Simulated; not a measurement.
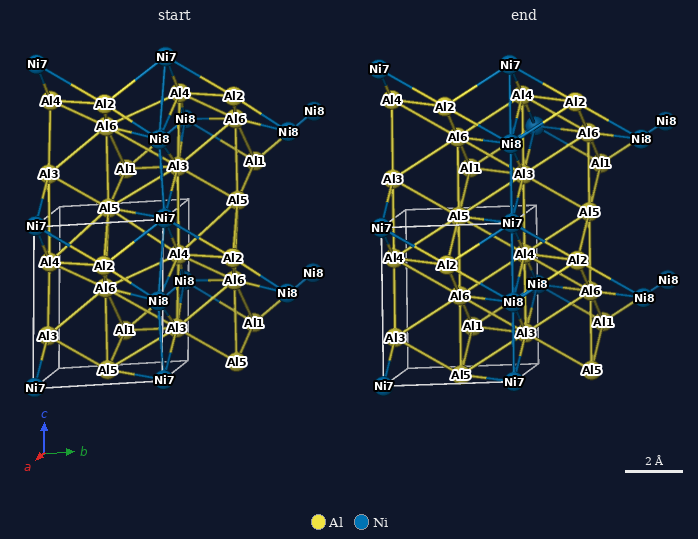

The structure of a crystal of Al3Ni (a generated structure, set up in P1) (coarse preliminary run) before (left) and after (right) a relaxation, at one scale.

Style: ball-and-stick. Shown: the cell of the calculation, repeated 1 × 2 × 2 with one cell outlined, slightly off an axis.

Method: DFT PBE, scalar-relativistic, plane waves, PAW.

Input
```yaml
crystal:
  lattice:
    - [2.6707955449, -3.9045294131, -0.0710933036]
    - [2.5658000674, 3.8319080776, 0.0966087497]
    - [0.0277870394, 0.1263197126, 5.7140953225]
  atoms:
    - { symbol: Al, position: [1.0415945639, 0.5194258266, 0.2145945176] }
    - { symbol: Al, position: [0.9806172048, 0.5380541483, 0.7334431861] }
    - { symbol: Al, position: [0.4868185233, 1.0096813849, 0.2623496037] }
    - { symbol: Al, position: [0.5515452929, 1.033207927, 0.724525156] }
    - { symbol: Al, position: [0.4515407169, 0.4676413326, 0.0254709726] }
    - { symbol: Al, position: [0.5023140714, 0.456535993, 0.5385736911] }
    - { symbol: Ni, position: [-0.0098770707, 0.0099541472, 0.005509785] }
    - { symbol: Ni, position: [-0.0045533025, 0.9654992404, 0.4955330879] }
basis:
  ecutwfc: 420
kpoints:
  mp_grid: { grid: [6, 6, 4] }
hamiltonian:
  xc: pbe
scf:
  occupations: { method: gaussian, width: 0.2 }
  lower_state_search: "off"
output:
  forces: true
  stress: true
  eigenvalues: true
relax:
  adjacent_minimum: "off"
  f_tol: 0.025
  max_steps: 60
  cell: { stress_tol: 0.25 }
```

Launched with:
```bash
dft run input.yaml --threads 1 --pin off --max-ram 2560MiB --backend cpu --events-out ev --progress --plain --runs-dir out
```

Q: Describe what moved and what it gained.

A: After 4 accepted moves (5 points after the start) the energy has fallen by 1.709 eV per cell of the calculation. The largest force component goes from 3.5 to 0.0086 eV/Å. The pressure goes from 5.33 to 0.04 GPa. At 1 point the geometry stayed and the basis and grid were re-selected for the new cell (energy shift of 0.3 meV per cell of the calculation at most each time). Al6 moves most relative to the cell: 0.30 Å along [0 1 −1]. By element the largest moves are Al 0.30 Å, Ni 0.16 Å. The drawn cell changes as follows: a 4.731 → 4.648 Å (−1.7 %), b 4.613 → 4.650 Å (+0.8 %), c 5.716 → 5.617 Å (−1.7 %), α 87.6° → 90.1°, β 91.7° → 89.9°, γ 111.8° → 110.4°; the volume changes by −1.6 %. Some distances before and after: Al4–Al6 2.268 → 2.718 Å, Al4–Ni7 3.111 → 2.706 Å, Al1–Al6 3.117 → 2.713 Å, Al2–Ni8 2.328 → 2.723 Å. Within 0.06 Å the space group is P1 at the start and Cmmm at the end; at a tighter tolerance it can be lower.

The PBE cell relaxation behind this (8 atoms in its input) took 5.4 min on one thread of Intel Xeon at 2.5 GHz (Skylake/Cascade Lake), with a peak memory of 0.54 GiB. The host was shared, so the time is rough. The program was a development build.
